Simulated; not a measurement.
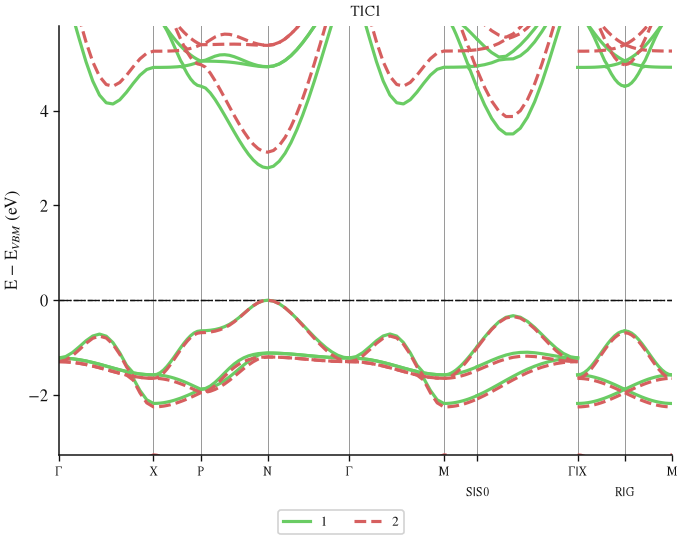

Band structures of TlCl, space group I4/mmm, 2 atoms in the cell, by two methods on the same cell. Each is counted from its own valence-band top.

Question: Which curve is which? The methods: r2SCAN, PBE+D3(BJ).

Answer: 1 is PBE+D3(BJ); 2 is r2SCAN. PBE+D3(BJ) gives a gap of 2.79 eV along the path and r2SCAN gives a gap of 3.12 eV along the path.

Settings. PBE+D3(BJ): DFT PBE+D3(BJ), scalar-relativistic, plane waves, PAW, no spin polarisation, 6×6×6 k mesh, 420 eV cutoff, Gaussian smearing of 0.02 eV. r2SCAN: DFT r2SCAN, scalar-relativistic, plane waves, PAW, no spin polarisation, 6×6×6 k mesh, 500 eV cutoff, Gaussian smearing of 0.02 eV.

The structure is an invented one, so it need not be a known or stable phase. Spin-orbit coupling is left out, which matters for Tl.

Wall time of the runs with 2 atoms in the input: PBE+D3(BJ) single point, 19 s; r2SCAN single point, 31 s. They ran on one thread of Arm Neoverse V1. The times give a sense of scale, and aren't a controlled comparison. The hosts were shared, and the program was a development build.
